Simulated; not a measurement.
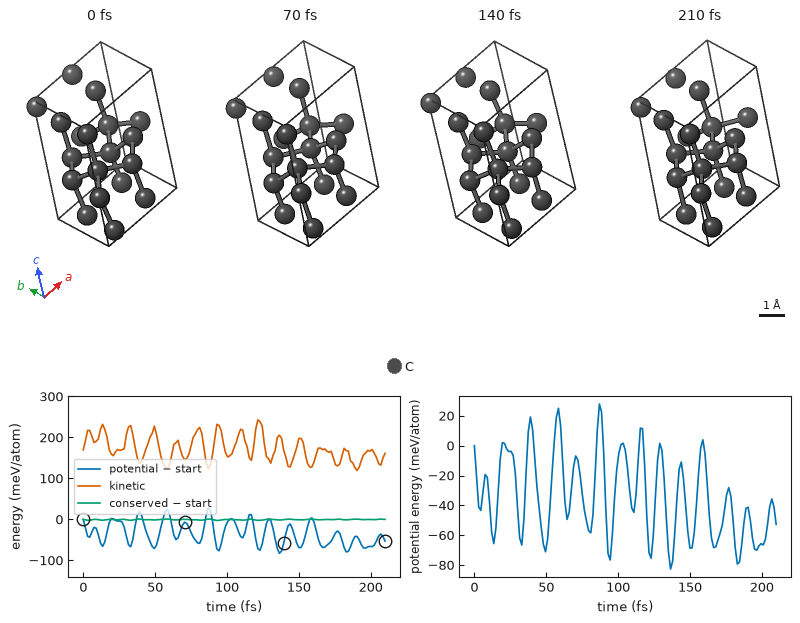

Molecular dynamics of a 16-atom cell of C, 210 fs long. It starts from the last geometry of an earlier run, with fresh velocities. Frames and the history of the run. The picture is a ball-and-stick view of the reduced simulation cell, seen slightly off an axis. Bonds to atoms that aren't drawn are left out. Lengths and directions refer to the drawn axes.

Computed with DFT PBE, scalar-relativistic, plane waves, PAW. Run with plane-wave cutoff 420 eV; k-point mesh 3 × 3 × 3; Fermi-Dirac smearing 0.002 eV; low-accuracy preset; Langevin thermostat and barostat (NPT); set temperature 1400 K; time step 1.5 fs; friction 0.005 per fs; target pressure 0 GPa.

What happens in this trajectory?

Answer. In the second half of the run the atoms are, in the root-mean-square, this far from where they began (common drift taken out): C 0.15 Å. That is small against the typical shortest distance between atoms in the first frame, about 1.5 Å: the atoms vibrate about their sites and the arrangement holds. Over the second half the temperature averages 1278 K (spread ±220 K). The pressure hasn't settled at its target of 0.0 GPa. The potential energy in the second half lies on average 43.1 meV per atom below the first frame. The mean pressure there is −3.1 GPa. The volume ends +4.5 % from the start.

Limits of the set-up: the program's low-accuracy preset was used.

The run took about 11 core-minutes on a shared host.
